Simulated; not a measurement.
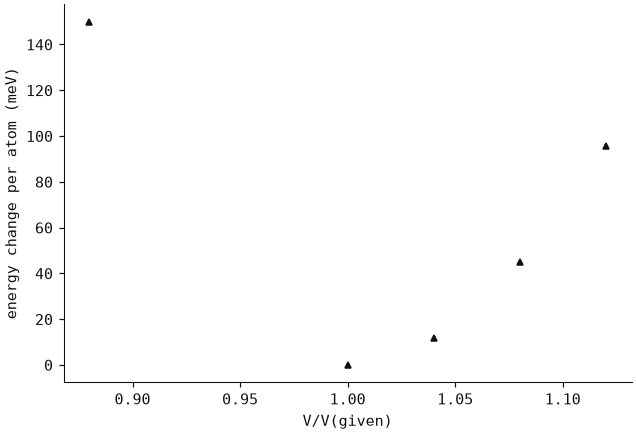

The plot gives the computed energy change per atom against V/V(given) for Cr, space group Pm-3m (No. 221).

Cell as given: a = 2.281 Å, b = 2.281 Å, c = 2.281 Å, α = 90.00°, β = 90.00°, γ = 90.00°; 1 atom.

Method: plane-wave DFT, scalar-relativistic PAW made under PBE with cores redone for the functional, no dispersion; the given relaxed cell is scaled uniformly, energy at zero smearing counts from the unscaled cell, pressure at the given Fermi-Dirac smearing is positive in compression. Level: LDA, spin-polarised. The state reached is without moments.

- wave cutoff: 420 eV
- smearing width: 0.05 eV
- k mesh: 15×15×15

V(given) is 11.87 Å³/atom.

The points at V/V(given) 0.92 and 0.96 are left out of the plot. What values does the calculation give there?

| V/V(given) | energy change per atom (meV) |
| --- | --- |
| 0.92 | 62 |
| 0.96 | 15 |

Note: search for a lower magnetic state is off.

Timing: 7 timed runs behind this took 1.7 to 2.7 s of wall time each (median 2.1 s), on 2 threads of Arm Neoverse V2. The hosts were shared with other jobs. The program was a development build.
